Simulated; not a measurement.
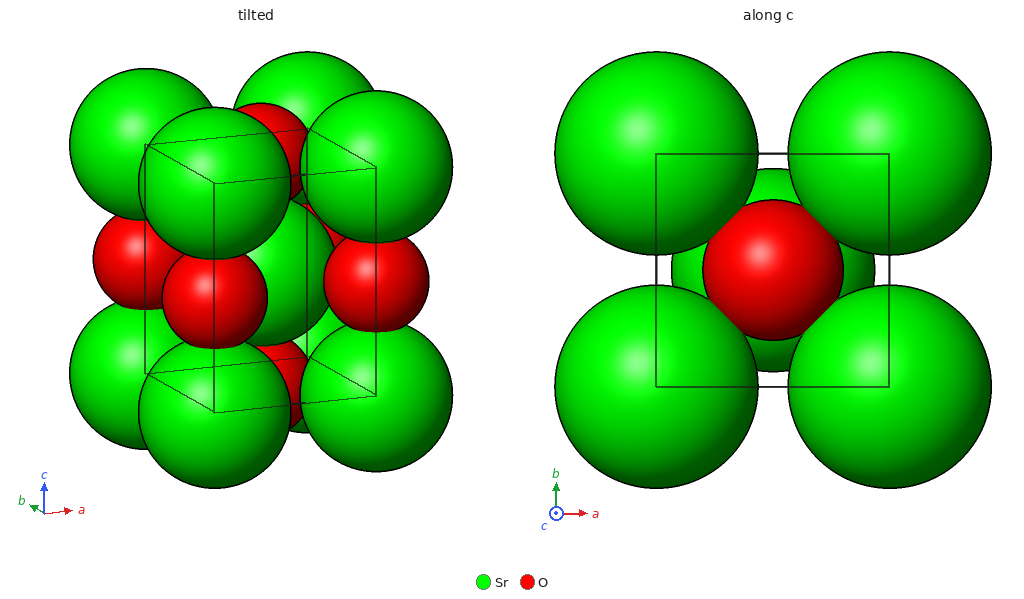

A space-filling rendering, viewed slightly off an axis and along the c axis. One conventional unit cell is framed, with atoms on its boundary repeated.

SrO, space group I4/mmm (No. 139), a = 3.649 Å, b = 3.649 Å, c = 4.890 Å, α = 90.00°, β = 90.00°, γ = 90.00°. It goes back to a structure type filled with these elements by a generator (whether the compound takes this form wasn't checked). The cell was then strained or its atoms displaced on purpose. The program was used for an electronic-structure calculation on it.

This one geometry was computed with an electronic-structure code (DFT, plane waves, PAW) at three levels of theory: r2SCAN, PBE and HSE06. It was relaxed with r2SCAN and then strained.

**Which level gives the highest pressure at this volume, and what does that say about its equilibrium volume?**

Highest: PBE (8.1 GPa), which points to the largest equilibrium volume. Lowest, with the smallest volume: HSE06 (5.9 GPa). Levels within 0.5 GPa of each other can't be told apart.

**How does the band gap change with the level of theory?**

PBE: a gap of 2.99 eV, indirect; r2SCAN: a gap of 3.46 eV, indirect; HSE06: a gap of 4.50 eV, indirect.

**Collect the results in a table.**

| level | cutoff (eV) | k-mesh of the run's cell | gap (eV) | pressure (GPa) |
| --- | --- | --- | --- | --- |
| r2SCAN | 500 | 8×8×8 | 3.46 | 6.4 |
| PBE | 420 | 8×8×8 | 2.99 | 8.1 |
| HSE06 | 420 | 6×6×6 | 4.50 | 5.9 |

Gaps are taken on the k-mesh, the band path or extra points of each run.

Wall times with 2 atoms in the input: PBE single point, 1.1 s; r2SCAN single point, 2.6 s; HSE06 single point, 26 s. They ran on 4 threads of Arm Neoverse N1. Launch command: `dft run input.yaml --threads 4 --pin off --max-ram 3686MiB --backend cpu --events-out ev --progress --plain --runs-dir out`. Each time covers all that its run computed. The hosts were shared with other jobs. The program was a development build.
